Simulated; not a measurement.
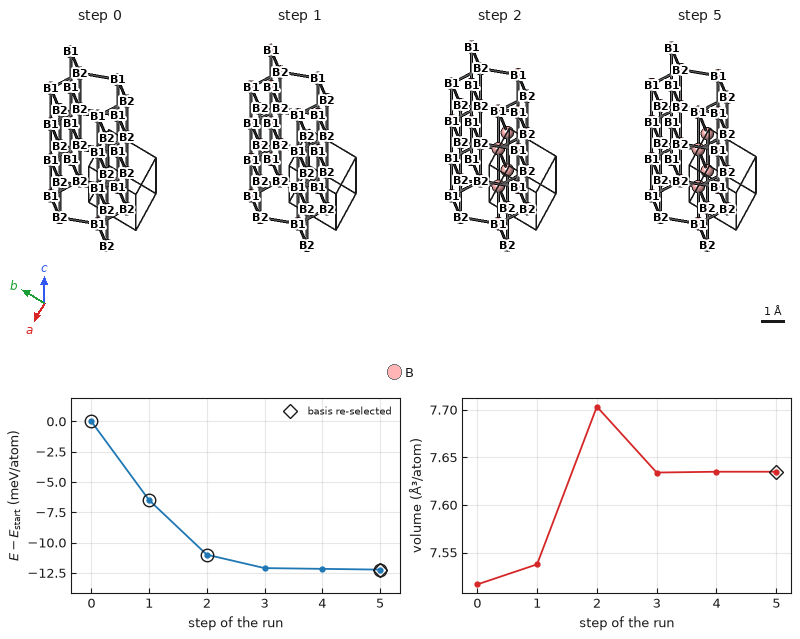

Frames of a relaxation of crystalline B (a generated structure, set up in P6/mmm) (coarse preliminary run), marked on the history of the run. Style: ball-and-stick. Shown: the cell of the calculation, repeated 2 × 2 × 3 with one cell outlined, from a free direction.

Method: DFT PBE, scalar-relativistic, plane waves, PAW. (plane-wave cutoff 420 eV; k-point mesh 6 × 6 × 8; occupations gaussian; smearing width 0.1 eV; no spin polarisation; cell and atoms relaxed; force threshold 0.04 eV/Å; at most 70 steps)

Q: What happens along the run?

A: After 4 accepted moves (5 points after the start) the energy has fallen by 12.2 meV per atom. All forces vanish by symmetry, so only the cell relaxes. The pressure goes from 0.99 to 0.08 GPa. The SCF was repeated once at an unchanged geometry on a basis and grid sized afresh for the cell, which shifted the energy by 0.1 meV per atom at most. The atoms keep their places relative to the cell (all moves are under 0.005 Å). Cell: a = b 3.025 → 2.998 Å (−0.9 %), c 1.897 → 1.962 Å (+3.4 %). Volume +1.6 %. Near-neighbour distances that change, for instance: B1–B1 1.897 → 1.962 Å, B1–B2 1.746 → 1.731 Å. The space group stays P6/mmm (No. 191). Cost: 3 s on 1 thread of Arm Neoverse V1, with other jobs on the host, peak memory 0.25 GiB. Energy changes below include the shifts from bases selected anew. From step 0 to 1: volume +0.3 %, energy −6.5 meV per atom. From step 1 to 2: volume +2.2 %, energy −4.5 meV per atom. From step 2 to 5: volume −0.9 %, energy −1.2 meV per atom.

```json
{"step": "0", "E − E(0), meV/atom": "0.00", "pressure, GPa": "0.99", "volume, Å³/atom": "7.516", "note": ""}
{"step": "1", "E − E(0), meV/atom": "-6.49", "pressure, GPa": "1.26", "volume, Å³/atom": "7.538", "note": ""}
{"step": "2", "E − E(0), meV/atom": "-10.99", "pressure, GPa": "-1.10", "volume, Å³/atom": "7.703", "note": ""}
{"step": "3", "E − E(0), meV/atom": "-12.09", "pressure, GPa": "-0.06", "volume, Å³/atom": "7.634", "note": ""}
{"step": "4", "E − E(0), meV/atom": "-12.16", "pressure, GPa": "0.06", "volume, Å³/atom": "7.635", "note": ""}
{"step": "5", "E − E(0), meV/atom": "-12.22", "pressure, GPa": "0.08", "volume, Å³/atom": "7.635", "note": "same geometry, new basis"}
```

Limits of the set-up: the k-point mesh may be coarse for a cell with partly filled bands.
